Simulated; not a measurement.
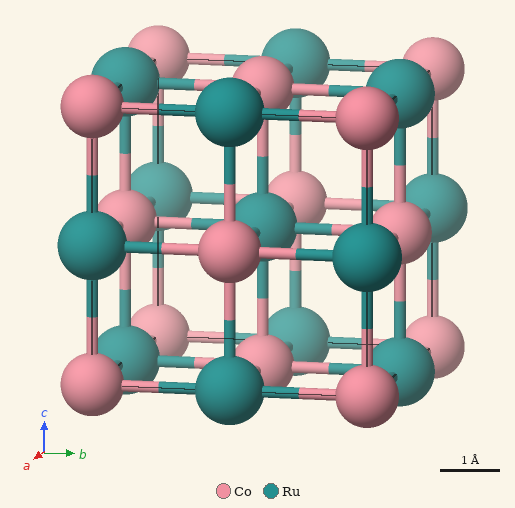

Ball-and-stick drawing of the structure, looking slightly off an axis. One conventional unit cell is framed, with atoms on its boundary repeated. Cell: a = 4.87 Å, b = 4.87 Å, c = 4.87 Å, α = 90.00°, β = 90.00°, γ = 90.00°.

The structure comes from a structure type filled with these elements by a generator (whether the compound takes this form wasn't checked). Earlier steps of the study may have refined or changed the cell and positions. It was run through an electronic-structure code as a DFT input.

Give a description of the structure.

Answer. The solid is CoRu. The symmetry is that of Fm-3m (No. 225), on a face-centred cubic lattice. Prototype: rock salt (NaCl type). It has 8 atoms to the cell (4 Co, 4 Ru). Each Co has six Ru in an octahedral arrangement at about 2.4 Å. Ru is coordinated by six Co in an octahedral arrangement at about 2.4 Å. The bonds build a three-dimensional framework.

Electronic-structure method: DFT PBE, scalar-relativistic, plane waves, PAW. Parameters: a basis cut at 420 eV, k-points about 0.11 Å⁻¹ apart, Gaussian smearing of 0.1 eV, collinear spins.

Which atoms carry magnetic moments in this run, and how do they order?

Answer. The state reached is ferromagnetic. Sizes: Co 1.7 μB and Ru 1.2 μB; net moment 3.0 μB in the run's cell of 2 atoms.

Metal or not?

Answer. A metal: bands cross the Fermi level.

State the Bader charges by element.

Answer. Co +0.09 e; Ru -0.09 e.

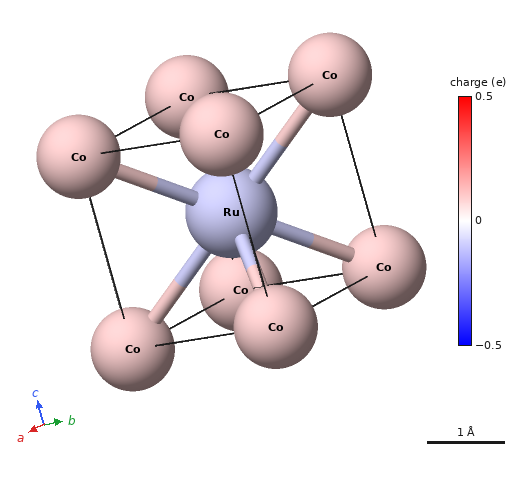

The atoms coloured by those charges. The run's cell of 2 atoms is drawn, so axes and origin can differ from the first picture.

Are forces and stress small enough to call this relaxed?

Answer. Yes. All forces vanish to within 0.01 eV/Å. The pressure is 0.0 GPa, close to zero.

The run behind this (2 atoms in its input, 2 SCF iterations) took 1.8 min (wall time) on one thread of Intel Xeon at 2.5 GHz (Skylake/Cascade Lake), with a peak memory of 0.54 GiB. The command was `dft run input.yaml --threads 1 --pin off --max-ram 2560MiB --backend cpu --events-out ev --progress --plain --runs-dir out`. The host was shared, so the time is rough. The program was a development build.
